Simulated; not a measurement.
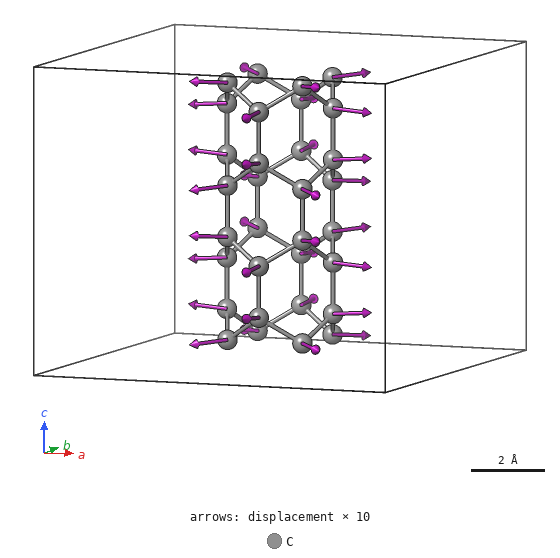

A relaxation of a wire of composition C. The starting structure is drawn; purple arrows show the displacements (the part carried along by the change of the cell is left out), magnified 10 times.

Style: ball-and-stick. Shown: the 2 repeat of the cell, with the vacuum cut short, slightly off an axis.

Case: (4,0) tube.

The calculation used DFT PBE, scalar-relativistic, plane waves, PAW. (plane-wave cutoff 420 eV; k-point mesh 1 × 1 × 18; occupations gaussian; smearing width 0.05 eV; no spin polarisation; cell relaxed at fixed a, b, alpha, beta, gamma; force threshold 0.02 eV/Å; at most 45 steps)

### What happened in the run?

The largest moves relative to the layer's centre, 0.12 Å, are those of C atoms. Along the periodic axis the drawn cell goes c 8.544 → 8.432 Å (−1.3 %). Some distances before and after: C–C 1.397 → 1.478 Å, C–C 1.424 → 1.387 Å. Among the angles between lasting bonds that change: C–C–C 105.3° → 107.5°. Over 5 accepted moves (6 points after the start) the energy falls by 2.195 eV per cell of the calculation. The largest force component goes from 2.2 to 0.0015 eV/Å. At 1 point the geometry stayed and the basis and grid were re-selected for the new cell (energy shift of 5.6 meV per cell of the calculation at most each time). The run took 46 s on 4 threads of Arm Neoverse V2, on a shared host, peak memory 1.1 GiB.

Limits of the set-up: the k-point mesh may be coarse for a cell with partly filled bands.
